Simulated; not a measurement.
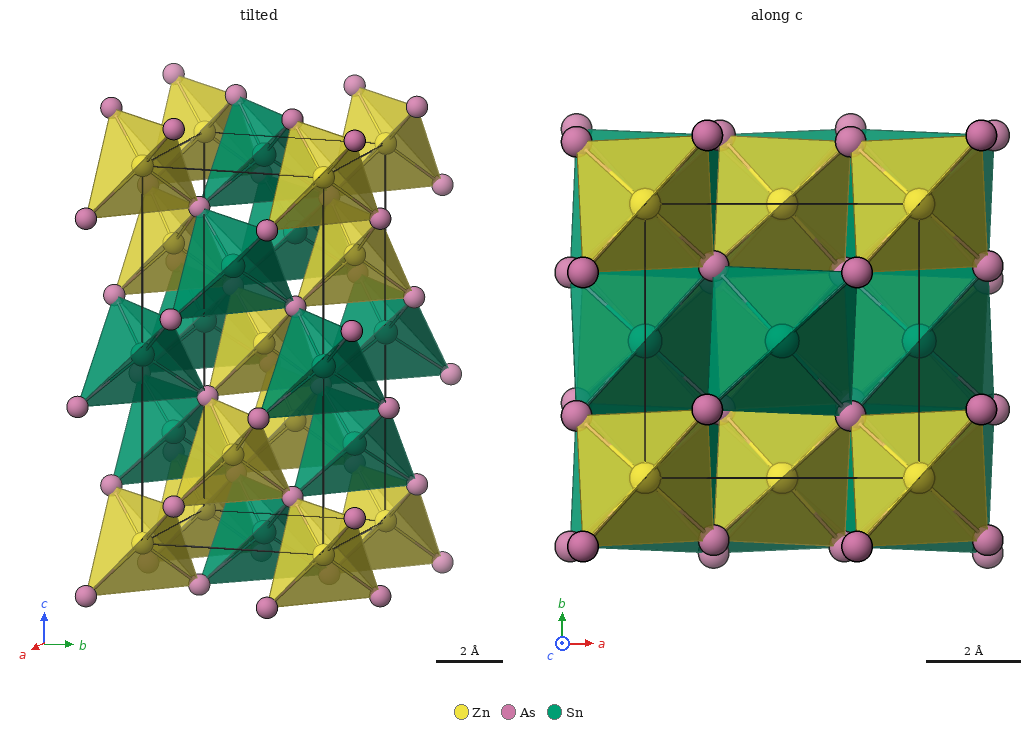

An orthographic polyhedral view of the structure, slightly off an axis and along the c axis. The wireframe shows the conventional unit cell. Some neighbours outside the box are added.

ZnSnAs2, space group I-42d (No. 122), a = 5.86 Å, b = 5.86 Å, c = 11.77 Å, α = 90.00°, β = 90.00°, γ = 90.00°.

Method: DFT, HSE06, plane waves, PAW; E_cut = 420 eV, k-points about 0.38 Å⁻¹ apart, Fermi-Dirac smearing of 0.02 eV, no spin polarisation.

Is the electronic structure metallic or gapped?

Answer. A semiconductor at this level, with a gap of 0.70 eV, direct.

Which way would the volume go on relaxing?

Answer. The computed pressure is 0.4 GPa (compressed: it would expand).

The model was built from a structure type filled with these elements by a generator (whether the compound takes this form wasn't checked). Earlier steps of the study may have refined or changed the cell and positions. It went into a calculation with the program.
